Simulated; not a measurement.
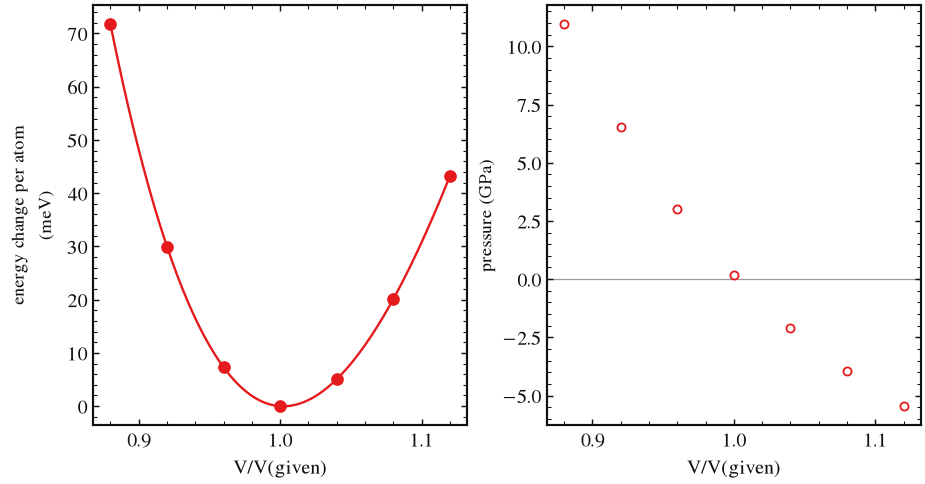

The picture above shows the energy change per atom and pressure against V/V(given) for Ge, space group P6_3/mmc (No. 194).

Cell as given: a = 3.066 Å, b = 3.066 Å, c = 4.753 Å, α = 90.00°, β = 90.00°, γ = 120.00°; 2 atoms.

Method: plane-wave DFT, scalar-relativistic PAW made under PBE with cores redone for the functional, no dispersion; the given relaxed cell is scaled uniformly, energy at zero smearing counts from the unscaled cell, pressure at the given Fermi-Dirac smearing is positive in compression. Level: PBE, no spin polarisation.

```tsv
setting	value
wave cutoff	420 eV
smearing width	0.1 eV
k mesh	19×19×11
```

V(given) is 19.35 Å³/atom.

How stiff is the solid, and where is its volume at rest?

Answer. A third-order Birch–Murnaghan fit gives V0 = 19.40 Å³/atom, B0 = 63.1 GPa and B′ = 4.4.

How does the pressure vary with V/V(given)?

Answer. It falls from 10.95 GPa at V/V(given) 0.88 to −5.46 GPa at 1.12, and changes sign near 1.00.

Run times: 7 timed runs behind this (PBE equation of state; inputs of 2 atoms) needed 11 to 13 s of wall time each (median 12 s), on one thread (processor not recorded). The program was a development build.
